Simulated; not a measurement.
**GaBi: gaps at several levels of theory**

Aim: the band edges of GaBi at several levels of theory, all at one geometry, and what each level costs.

Program: an electronic-structure code. Level of theory: DFT PBEsol, scalar-relativistic, plane waves, PAW. These are calculated values, not measurements.

That is the level of the relaxation; later steps name their own.

1 further run of the same task is left out (for a known fault of the program).

### 1 Starting point

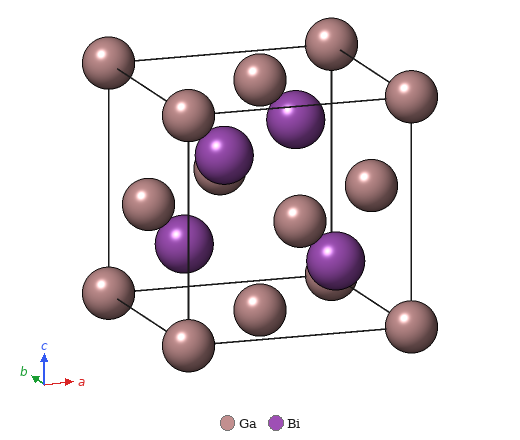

The starting structure, seen slightly off an axis (gallium pink, bismuth purple). Atoms on the faces are drawn again on the opposite ones. The cell drawn here is the conventional one.

As a file:

```cif
data_structure
_symmetry_space_group_name_H-M 'F-43m'
_symmetry_Int_Tables_number 216
_cell_length_a 6.3653
_cell_length_b 6.3653
_cell_length_c 6.3653
_cell_angle_alpha 90.000
_cell_angle_beta 90.000
_cell_angle_gamma 90.000
_cell_volume 257.91
loop_
_atom_site_label
_atom_site_type_symbol
_atom_site_symmetry_multiplicity
_atom_site_Wyckoff_symbol
_atom_site_fract_x
_atom_site_fract_y
_atom_site_fract_z
_atom_site_occupancy
Ga1 Ga 4 a 0.00000 0.00000 0.00000 1
Bi1 Bi 4 d 0.25000 0.25000 0.75000 1
```

### 2 A first look at the start

File input.yaml:

```yaml
crystal:
  lattice:
    - [0.0, 3.18266425, 3.18266425]
    - [3.18266425, 0.0, 3.18266425]
    - [3.18266425, 3.18266425, 0.0]
  atoms:
    - { symbol: Ga, position: [0.0, 0.0, 0.0] }
    - { symbol: Bi, position: [0.25, 0.25, 0.25] }
basis:
  ecutwfc: 420
kpoints:
  mp_grid: { grid: [6, 6, 6] }
hamiltonian:
  xc: pbesol
scf:
  occupations: { method: gaussian, width: 0.1 }
output:
  forces: true
  stress: true
  eigenvalues: true
```

Command:

```
$ dft run input.yaml --threads 2 --pin off --max-ram 5120MiB --backend cpu --events-out ev --progress --plain --runs-dir out
```

What it wrote (excerpt; [...] marks lines left out):

```text
Warning: RAYON_NUM_THREADS=2 ignored (pool sized by the plan → 2); use --threads N
[...]
Pseudopotentials: kind: paw
Pseudopotential: Ga, paw, valence charge 13, recommended cutoff 420 eV (normal), Ga.paw
Pseudopotential: Bi, paw, valence charge 15, recommended cutoff 420 eV (normal), Bi.paw
Functional definition: PBEsol
[...]
Crystal: 2 atoms, lattice volume = 64.477 Å³
Basis set: ecut = 420 eV, 1243 PW (Γ), exchange–correlation on 64×64×64 points (8 copies of the dense FFT grid, shifted against one another)
Bands: 18, of which v1, the nominal top of the filled ones, is band 14 counted from 1 (13 counted from 0)
Symmetry: 24 space group operations
Space group: F-43m (ITA 216), of the structure as read, at distance tolerance 4.0e-5 Å
k-points: 16 of 216 (time reversal used)
[...]
SCF iter   1: F=—  HF=-15985.061013 eV  |F-HF|=—  |Δ(HF+E_count)|=         —  Δρ=2.14e-3  dr2=4.88e-3  ethr=1.77e-3  ⟨swp⟩=5.5  Hψ=1461  notcnv=0
[...]
SCF iter   6: F=-15985.060035 eV  HF=-15985.060035 eV  |F-HF|=1.55e-8  |Δ(HF+E_count)|=   7.32e-7  Δρ=5.14e-6  dr2=8.84e-9  ethr=3.57e-10  ⟨swp⟩=7.2  Hψ=1449  notcnv=0
[...]
SCF converged after 6 iterations
Free energy (F): -15985.060035 eV
[...]
E sigma→0 (E₀):  -15985.057984 eV
Entropy (-TS):   -0.004102 eV (-2.051 meV/atom)
Fermi energy:    7.150480 eV
[...]
--- Forces (eV/Å), atoms counted from 1 ---
  atom   1  Ga     0.00000000    -0.00000000    -0.00000000
  atom   2  Bi    -0.00000000    -0.00000000    -0.00000000
[...]
--- Stress (GPa, compression-positive) ---
       -0.494982       0.000000       0.000000
        0.000000      -0.494982       0.000000
        0.000000       0.000000      -0.494982
  P = ⅓ Tr σ = -0.4950 GPa (-4.950 kbar)
--- Band table (eV; the first three rows and the last of 16) ---
  k-point 0: bands = ["-15.1795", "-15.1795", "-15.1795", "-15.1436", "-15.1436", "-7.6516", "-7.6516", "-7.6516", "-7.6145", "-7.6145", "-4.8105", "5.5485", "7.4682", "7.4682", "7.4682", "10.1266", "10.1266", "10.1266"]
[...]
```

It took 1.2 s on 2 threads of Intel Xeon Platinum 8488C (Sapphire Rapids), shared host; peak memory 0.39 GiB.

The probe gives pressure -0.5 GPa, largest force 0.00 eV/Å, gap on this mesh none (metal). By this gap the next run takes a mesh of 12×12×12.

### 3 The relaxation

input.yaml, as its differences from that of step 2:

```diff
@@ -11,3 +11,3 @@
 kpoints:
-  mp_grid: { grid: [6, 6, 6] }
+  mp_grid: { grid: [12, 12, 12] }
 hamiltonian:
@@ -20 +20,6 @@
   eigenvalues: true
+relax:
+  adjacent_minimum: "off"
+  f_tol: 0.005
+  max_steps: 80
+  cell: { stress_tol: 0.05 }
```

Command:

```
$ dft run input.yaml --threads 2 --pin off --max-ram 5120MiB --backend cpu --events-out ev --progress --plain --runs-dir out
```

What it wrote:

```text
Warning: RAYON_NUM_THREADS=2 ignored (pool sized by the plan → 2); use --threads N
Engine: dft, x86_64-unknown-linux-gnu
[... 4 set-up lines as earlier in the session ...]
  exchange = pbesol_x
  correlation = pbesol_c
Crystal: 2 atoms, lattice volume = 64.477 Å³
Basis set: ecut = 420 eV, 1243 PW (Γ), exchange–correlation on 64×64×64 points (8 copies of the dense FFT grid, shifted against one another)
Bands: 18, of which v1, the nominal top of the filled ones, is band 14 counted from 1 (13 counted from 0)
[... 2 set-up lines as earlier in the session ...]
k-points: 72 of 1728 (time reversal used)
Non-local potential: Ga, projectors of the file, l = 0: 2, l = 1: 2, l = 2: 3, l = 3: 1
Non-local potential: Bi, projectors of the file, l = 0: 2, l = 1: 2, l = 2: 2, l = 3: 2
PAW form: soft (Blöchl's): semilocal exchange-correlation on the pseudo side does not see the compensation charge
PAW frozen core: Ga, regenerated for the run's functional, and the local potential with it (the file was generated under x = pbe(κ = 0.804, μ = 0.2195149727645171), c = pbe(β = 0.06672455060314922))
PAW frozen core: Bi, regenerated for the run's functional, and the local potential with it (the file was generated under x = pbe(κ = 0.804, μ = 0.2195149727645171), c = pbe(β = 0.06672455060314922))
PAW one-centre angular grid: Ga, 590 points (default); XC on 64 Gauss nodes
PAW one-centre angular grid: Bi, 590 points (default); XC on 64 Gauss nodes
Initial density: superposition of atomic densities (neutral atoms: chi_scale 0, normalization atom), corrected by the library's trained network
Initial wavefunctions: pseudopotential atomic-orbital guess
Functional: x = pbesol(κ = 0.804, μ = 0.12345679012345678), c = pbesol(β = 0.046)
SCF iter   1: F=—  HF=-15985.100262 eV  |F-HF|=—  |Δ(HF+E_count)|=         —  Δρ=2.35e-3  dr2=6.22e-3  ethr=1.77e-3  ⟨swp⟩=5.6  Hψ=6466  notcnv=0
preconditioner: auto → none  [insulator: Δε(μ)=0.118 eV  Ē_g=18.546 eV  σ=0.100 eV  W_gap=0.53  n_scr=14 (ndim 8)  ℏωp=24.5 eV  f_vac=0.110  D(μ)=0.21/eV (n_scr^D=0)  ε∞_Penn≈2.7]
SCF iter   2: F=—  HF=-15985.098646 eV  |F-HF|=—  |Δ(HF+E_count)|=   1.62e-3  Δρ=7.83e-4  dr2=6.59e-4  ethr=2.22e-5  ⟨swp⟩=2.1  Hψ=2532  notcnv=0
SCF iter   3: F=—  HF=-15985.098911 eV  |F-HF|=—  |Δ(HF+E_count)|=   2.65e-4  Δρ=3.91e-4  dr2=8.87e-5  ethr=2.35e-6  ⟨swp⟩=2.0  Hψ=1943  notcnv=0
SCF iter   4: F=—  HF=-15985.098947 eV  |F-HF|=—  |Δ(HF+E_count)|=   3.61e-5  Δρ=1.18e-4  dr2=1.14e-5  ethr=3.17e-7  ⟨swp⟩=2.0  Hψ=1945  notcnv=0
SCF iter   5: F=—  HF=-15985.098950 eV  |F-HF|=—  |Δ(HF+E_count)|=   2.97e-6  Δρ=3.69e-5  dr2=5.74e-7  ethr=4.09e-8  ⟨swp⟩=2.0  Hψ=1945  notcnv=0
SCF iter   6: F=-15985.098951 eV  HF=-15985.098951 eV  |F-HF|=1.90e-8  |Δ(HF+E_count)|=   8.37e-7  Δρ=5.49e-6  dr2=1.09e-8  ethr=3.57e-10  ⟨swp⟩=7.3  Hψ=6503  notcnv=0
SCF 1 converged in 6 iterations: F = -15985.098951 eV  dr2 = 1.09e-8
relax step   1: F+E_penalty+E_count = -15985.09895128 eV  Δ(F+E_penalty+E_count) = +0.000e0 eV  max|allowed force component| = 1.527e-16 eV/Å  Δτ_max = 0.0000 Å  P = -0.630 GPa  Ω = 64.477 Å³  (6 SCF iters, dr2 threshold 1.00e-7 eV, accepted)
Crystal: 2 atoms, lattice volume = 63.070 Å³
Initial density: handed on by an earlier stage of this run
Initial wavefunctions: those handed on with the density
iter 1 solved again at ethr=1.08e-6 eV; its pass at ethr=3.10e-3 eV (dr2=3.01e-4 eV) is discarded
SCF iter   1: F=—  HF=-15985.100840 eV  |F-HF|=—  |Δ(HF+E_count)|=         —  Δρ=6.33e-4  dr2=3.19e-4  ethr=1.08e-6  ⟨swp⟩=2.9  Hψ=8656  notcnv=0
preconditioner: auto → Kerker (q_TF=auto, 2.383 Å⁻¹)  [metal: Δε(μ)=0.084 eV  Ē_g=18.691 eV  σ=0.100 eV  W_gap=0.42  n_scr=14 (ndim 8)  ℏωp=24.7 eV  f_vac=0.077  D(μ)=0.22/eV (n_scr^D=0)]
SCF iter   2: F=—  HF=-15985.100816 eV  |F-HF|=—  |Δ(HF+E_count)|=   2.44e-5  Δρ=4.15e-4  dr2=1.58e-4  ethr=1.08e-6  ⟨swp⟩=1.0  Hψ=1296  notcnv=0
SCF iter   3: F=—  HF=-15985.100814 eV  |F-HF|=—  |Δ(HF+E_count)|=   1.93e-6  Δρ=9.16e-5  dr2=1.40e-5  ethr=5.63e-7  ⟨swp⟩=1.0  Hψ=1311  notcnv=0
SCF iter   4: F=—  HF=-15985.100820 eV  |F-HF|=—  |Δ(HF+E_count)|=   5.42e-6  Δρ=4.08e-5  dr2=2.12e-6  ethr=5.00e-8  ⟨swp⟩=2.0  Hψ=1506  notcnv=0
SCF iter   5: F=-15985.100821 eV  HF=-15985.100821 eV  |F-HF|=1.76e-7  |Δ(HF+E_count)|=   1.14e-6  Δρ=1.74e-5  dr2=1.02e-7  ethr=7.14e-10  ⟨swp⟩=4.9  Hψ=6719  notcnv=0
SCF 2 converged in 5 iterations: F = -15985.100821 eV  dr2 = 1.02e-7
relax step   2: F+E_penalty+E_count = -15985.10082050 eV  Δ(F+E_penalty+E_count) = -1.869e-3 eV  max|allowed force component| = 6.476e-17 eV/Å  Δτ_max = 0.0000 Å  P = +0.274 GPa  Ω = 63.070 Å³  energy of the carried Pulay correction = +2.215e-4 eV  (5 SCF iters, dr2 threshold 2.00e-7 eV, accepted)
Crystal: 2 atoms, lattice volume = 63.489 Å³
iter 1 solved again at ethr=1.09e-7 eV; its pass at ethr=3.10e-3 eV (dr2=3.05e-5 eV) is discarded
SCF iter   1: F=—  HF=-15985.101102 eV  |F-HF|=—  |Δ(HF+E_count)|=         —  Δρ=1.93e-4  dr2=2.95e-5  ethr=1.09e-7  ⟨swp⟩=3.0  Hψ=7606  notcnv=0
preconditioner: auto → Kerker (q_TF=auto, 2.380 Å⁻¹)  [metal: Δε(μ)=0.091 eV  Ē_g=18.667 eV  σ=0.100 eV  W_gap=0.45  n_scr=14 (ndim 8)  ℏωp=24.7 eV  f_vac=0.086  D(μ)=0.22/eV (n_scr^D=0)]
SCF iter   2: F=—  HF=-15985.101100 eV  |F-HF|=—  |Δ(HF+E_count)|=   1.35e-6  Δρ=1.27e-4  dr2=1.44e-5  ethr=1.05e-7  ⟨swp⟩=1.0  Hψ=1296  notcnv=0
SCF iter   3: F=—  HF=-15985.101100 eV  |F-HF|=—  |Δ(HF+E_count)|=   3.38e-7  Δρ=4.39e-5  dr2=1.95e-6  ethr=5.15e-8  ⟨swp⟩=2.4  Hψ=2089  notcnv=0
SCF iter   4: F=—  HF=-15985.101100 eV  |F-HF|=—  |Δ(HF+E_count)|=   2.64e-7  Δρ=2.15e-5  dr2=6.72e-7  ethr=6.97e-9  ⟨swp⟩=2.0  Hψ=1843  notcnv=0
SCF iter   5: F=-15985.101100 eV  HF=-15985.101100 eV  |F-HF|=3.78e-8  |Δ(HF+E_count)|=   2.90e-7  Δρ=8.47e-6  dr2=9.30e-8  ethr=6.70e-10  ⟨swp⟩=3.0  Hψ=4847  notcnv=0
SCF 3 converged in 5 iterations: F = -15985.101100 eV  dr2 = 9.30e-8
relax step   3: F+E_penalty+E_count = -15985.10110006 eV  Δ(F+E_penalty+E_count) = -2.796e-4 eV  max|allowed force component| = 6.014e-17 eV/Å  Δτ_max = 0.0000 Å  P = -0.008 GPa  Ω = 63.489 Å³  energy of the carried Pulay correction = +1.549e-4 eV  (5 SCF iters, dr2 threshold 1.88e-7 eV, accepted)
Basis set: ecut = 420 eV, 1243 PW (Γ), exchange–correlation on 60×60×60 points (8 copies of the dense FFT grid, shifted against one another)
Initial wavefunctions: pseudopotential atomic-orbital guess (no wavefunctions were taken with the density)
iter 1 solved again at ethr=1.07e-7 eV; its pass at ethr=3.10e-3 eV (dr2=2.99e-5 eV) is discarded
SCF iter   1: F=—  HF=-15985.100944 eV  |F-HF|=—  |Δ(HF+E_count)|=         —  Δρ=1.75e-5  dr2=1.22e-7  ethr=1.07e-7  ⟨swp⟩=3.5  Hψ=10013  notcnv=0
preconditioner: auto → Kerker (q_TF=auto, 2.380 Å⁻¹)  [metal: Δε(μ)=0.092 eV  Ē_g=18.667 eV  σ=0.100 eV  W_gap=0.45  n_scr=14 (ndim 8)  ℏωp=24.7 eV  f_vac=0.084  D(μ)=0.22/eV (n_scr^D=0)]
SCF iter   2: F=—  HF=-15985.100942 eV  |F-HF|=—  |Δ(HF+E_count)|=   1.20e-6  Δρ=1.39e-5  dr2=1.04e-7  ethr=4.36e-10  ⟨swp⟩=2.0  Hψ=2025  notcnv=0
SCF iter   3: F=—  HF=-15985.100942 eV  |F-HF|=—  |Δ(HF+E_count)|=   1.38e-8  Δρ=5.81e-6  dr2=3.49e-8  ethr=3.71e-10  ⟨swp⟩=2.0  Hψ=1685  notcnv=0
SCF iter   4: F=—  HF=-15985.100942 eV  |F-HF|=—  |Δ(HF+E_count)|=   1.14e-8  Δρ=2.12e-6  dr2=6.26e-9  ethr=1.25e-10  ⟨swp⟩=2.0  Hψ=1923  notcnv=0
SCF iter   5: F=—  HF=-15985.100942 eV  |F-HF|=—  |Δ(HF+E_count)|=   4.38e-9  Δρ=6.49e-7  dr2=5.55e-10  ethr=2.24e-11  ⟨swp⟩=2.4  Hψ=1724  notcnv=0
SCF iter   6: F=—  HF=-15985.100942 eV  |F-HF|=—  |Δ(HF+E_count)|=  3.31e-10  Δρ=2.23e-7  dr2=2.37e-11  ethr=1.98e-12  ⟨swp⟩=3.0  Hψ=1965  notcnv=0
SCF iter   7: F=-15985.100942 eV  HF=-15985.100942 eV  |F-HF|=1.82e-12  |Δ(HF+E_count)|=  2.55e-11  Δρ=4.98e-8  dr2=1.57e-12  ethr=1.00e-12  ⟨swp⟩=6.5  Hψ=5879  notcnv=0
SCF 4 converged in 7 iterations: F = -15985.100942 eV  dr2 = 1.57e-12
relax step   4: F+E_penalty+E_count = -15985.10094238 eV  Δ(F+E_penalty+E_count) = +1.577e-4 eV  max|allowed force component| = 6.476e-17 eV/Å  Δτ_max = 0.0000 Å  P = -0.007 GPa  Ω = 63.489 Å³  stress off target by 6.60e-3 GPa  SCF on the basis re-selected at this cell (its energy is not comparable with the rows above)  (7 SCF iters)
basis re-selected at this cell: Δ(F+E_penalty+E_count) = +1.577e-4 eV, ΔP = +0.001 GPa vs the last step (what re-selecting the basis moved, of the pressure what is left beyond the Pulay correction that the steps carried, after the strain that the cell walked since its last selection, with what the two solves' SCF thresholds leave and, on support functions, any second-order correction that the steps lacked; it is no measure of the basis error at this ecutwfc). The dense FFT grid was sized anew with the basis: this SCF ran on 30×30×30 points, the steps before it on 32×32×32, so part of this shift can come from that change (see relax.cell in the input reference). This SCF's stress stands 6.60e-3 GPa from its target on what of the cell is left free (relax.cell.stress_tol is 5.00e-2 GPa) and its largest allowed force component is 6.48e-17 eV/Å (relax.f_tol is 5.00e-3 eV/Å): within both
SCF converged after 7 iterations
Free energy (F): -15985.100942 eV
Harris-Foulkes:  -15985.100942 eV  (|F-HF|=1.82e-12)
Internal energy: -15985.099846 eV  (E = F + TS)
E sigma→0 (E₀):  -15985.100394 eV
Entropy (-TS):   -0.001096 eV (-0.548 meV/atom)
Fermi energy:    7.516803 eV
--- Per-component energies (eV) ---
  E_band       = -206.042035
  E_kinetic    = 418.701470
  E_local      = -3896.728392  (includes V_loc(G=0)·N_el)
  E_nonlocal   = 985.050871
  E_hartree    = 1592.040921
  E_xc         = -217.791134
  E_vxc        = -201.017754  (∫ρ·V_xc dr)
  E_paw        = -12457.949011  (= ΣΔE_a)
  E_vpaw       = -696.129478  (= ΣTr[D̂ρ^β])
  E_aug_tail   = -0.000576  (compensation charges beyond the density's cutoff)
  E_ewald      = -2409.376727
  E_core_change = 0.952730  (= ΣΔE_core)
  E_smearing   = -0.001096  (= −TS)
  E_closure    = -0.000000  (closes the sum)
  Σ components = -15985.100942   (vs F -15985.100942, Δ=0.00e0)
--- Forces (eV/Å), atoms counted from 1 ---
  atom   1  Ga     0.00000000     0.00000000    -0.00000000
  atom   2  Bi    -0.00000000    -0.00000000     0.00000000
  max |Σ_I F_I| component: 1.79e-17 eV/Å
--- Stress (GPa, compression-positive) ---
       -0.006603      -0.000000       0.000000
       -0.000000      -0.006603       0.000000
       -0.000000       0.000000      -0.006603
  P = ⅓ Tr σ = -0.0066 GPa (-0.066 kbar)
--- Band table (eV; the first three rows and the last of 72) ---
  k-point 0: bands = ["-15.0236", "-15.0236", "-15.0236", "-14.9853", "-14.9853", "-7.4867", "-7.4867", "-7.4867", "-7.4476", "-7.4476", "-4.7154", "5.8219", "7.6589", "7.6589", "7.6589", "10.3210", "10.3210", "10.3210"]
  k-point 1: bands = ["-15.0235", "-15.0230", "-15.0230", "-14.9852", "-14.9852", "-7.4898", "-7.4860", "-7.4860", "-7.4478", "-7.4478", "-4.6559", "5.2601", "7.5386", "7.5386", "7.8538", "10.4477", "10.4807", "10.4807"]
  k-point 2: bands = ["-15.0234", "-15.0217", "-15.0217", "-14.9849", "-14.9849", "-7.4979", "-7.4841", "-7.4841", "-7.4482", "-7.4482", "-4.4840", "4.2001", "7.2657", "7.2657", "7.8700", "10.8344", "10.8344", "11.0773"]
  k-point 71: bands = ["-15.0230", "-15.0182", "-15.0083", "-14.9867", "-14.9797", "-7.5442", "-7.4700", "-7.4681", "-7.4522", "-7.4508", "-3.0230", "1.0472", "4.4228", "4.6698", "11.0212", "11.1508", "11.8592", "12.1947"]
--- Relaxed structure (3 steps of the walk, 3 accepted, 1 SCFs on fresh bases) ---
  F+E_penalty+E_count = -15985.10094238 eV   max|allowed force component| = 6.476e-17 eV/Å   (the final SCF, on the basis selected at the relaxed cell)
  cell:  # Å, volume = 63.4894 Å³
    - [-1.528611609868676e-34, 3.166336985626581, 3.166336985626581]
    - [3.166336985626581, 1.0751234989409694e-32, 3.166336985626581]
    - [3.166336985626581, 3.166336985626581, 1.0496466387764914e-32]
  atoms:
    - { symbol: Ga, position: [-2.2024260104594367e-33, 1.728406445529415e-33, 2.3058026177048135e-33] }
    - { symbol: Bi, position: [0.25, 0.25, 0.25] }
```

Wall time 29 s (2 threads of Intel Xeon Platinum 8488C (Sapphire Rapids), shared host); peak memory 0.49 GiB.

The steps of the relaxation:

```
step  energy from step 1 (eV/cell)  largest force component (eV/Å)  pressure (GPa)  volume (Å³)
   1                        0.0000                          0.0000           -0.63        64.48
   2                       -0.0019                          0.0000            0.27        63.07
   3                       -0.0021                          0.0000           -0.01        63.49
   4                       -0.0020                          0.0000           -0.01        63.49
```

Step 1 is the start. Step 4 repeats the geometry before it on a plane-wave basis chosen anew for that cell, so its energy need not be comparable with the rows above.

Lengths and angles in the start's conventional setting:

|  | before | after | change |
| --- | --- | --- | --- |
| a (Å) | 6.365 | 6.333 | -0.5 % |
| b (Å) | 6.365 | 6.333 | -0.5 % |
| c (Å) | 6.365 | 6.333 | -0.5 % |
| volume (Å³/atom) | 32.24 | 31.74 | -1.5 % |
| shortest distance (Å) | 2.756 | 2.742 | -0.5 % |
| space group (0.01 Å) | F-43m | F-43m | same |

Forces and stress were held to the start's 24 operations: a distortion of lower symmetry was not tested.

(Part 1 of 2 ends here.)
